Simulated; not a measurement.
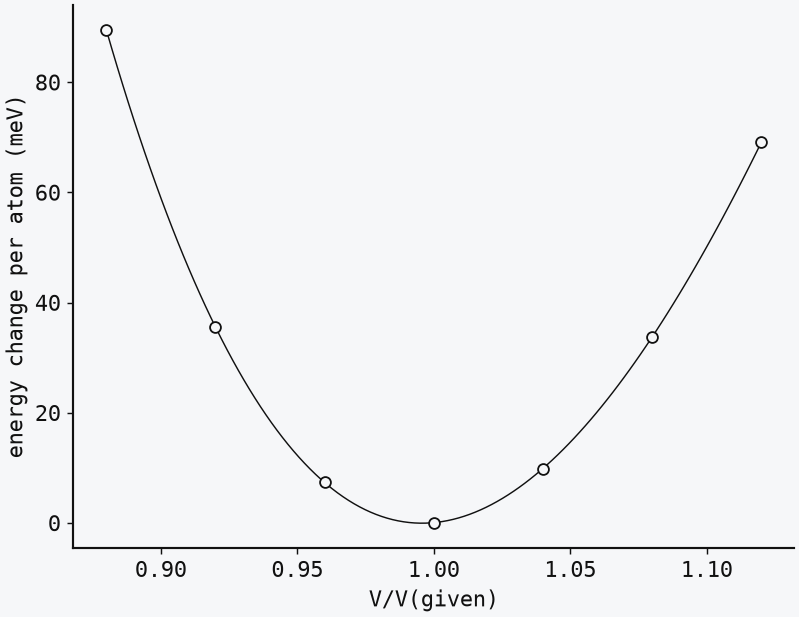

Plotted: energy change per atom against V/V(given).

Computed with an electronic-structure code: plane-wave DFT, scalar-relativistic PAW made under PBE with cores redone for the functional, no dispersion; the given relaxed cell is scaled uniformly, energy at zero smearing counts from the unscaled cell, pressure at the given Fermi-Dirac smearing is positive in compression. Level: PBE, no spin polarisation.

For which of these solids was it computed?
A. Pt, P6/mmm (No. 191), 16.0 Å³/atom
B. Nb, Fd-3m (No. 227), 25.9 Å³/atom
C. Be, Pm-3m (No. 221), 10.3 Å³/atom

Answer. B, Nb: energy change per atom from 0.00 meV to 89.56 meV, V0 25.77 Å³/atom, B0 67.2 GPa. The others give: Be, energy change per atom from 0.00 meV to 42.93 meV, V0 10.28 Å³/atom, B0 75.6 GPa; Pt, energy change per atom from 0 meV to 218 meV, V0 16.02 Å³/atom, B0 234 GPa.

Time and hardware: 21 timed runs behind this (PBE equation of state) needed 1.3 to 12 s of wall time each (median 2.9 s), on one thread of Intel Xeon Platinum 8259CL (Skylake/Cascade Lake). The hosts were shared, and the program was a development build.
